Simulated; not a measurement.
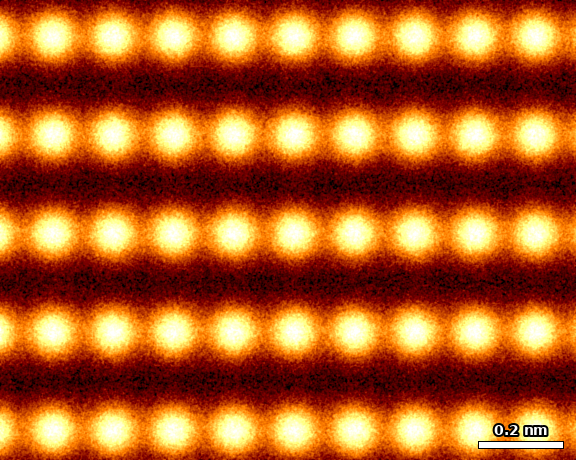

Integrated-DPC-like image of Ti (Fm-3m, No. 225). Simulated as the projected potential of neutral atoms (B = 0.8 Å²) blurred by a 0.60 Å probe, the thin-sample limit of integrated differential phase contrast. The display is stretched by a gamma of 0.65; percentages refer to the linear signal. Shot noise was added. Atomic positions: the end point of a relaxation with DFT, BLYP, plane waves (420 eV) with PAW, scalar-relativistic; the starting structure was generated, so it need not be a known form of this composition.

```cif
data_structure
_symmetry_space_group_name_H-M 'Fm-3m'
_symmetry_Int_Tables_number 225
_cell_length_a 4.1466
_cell_length_b 4.1466
_cell_length_c 4.1466
_cell_angle_alpha 90.000
_cell_angle_beta 90.000
_cell_angle_gamma 90.000
_cell_volume 71.30
loop_
_atom_site_label
_atom_site_type_symbol
_atom_site_symmetry_multiplicity
_atom_site_Wyckoff_symbol
_atom_site_fract_x
_atom_site_fract_y
_atom_site_fract_z
_atom_site_occupancy
Ti1 Ti 4 a 0.00000 0.00000 0.00000 1
```

> Which beam direction gives this image, [221], [111], [110] or [211]? (Directions equivalent by symmetry count as one.)

[211]. The projected cells are 0.98 × 1.55 Å, 108° for [221]; 1.69 × 1.69 Å, 120° for [111]; 2.54 × 2.54 Å, 109° for [110]; 1.47 × 2.39 Å, 90° for [211], and the image repeats as the [211] one does.

The BLYP relaxation behind this took 1.1 s of wall time on 2 threads of Intel Xeon 6975P-C (Granite Rapids). The host was shared, and the program was a development build.
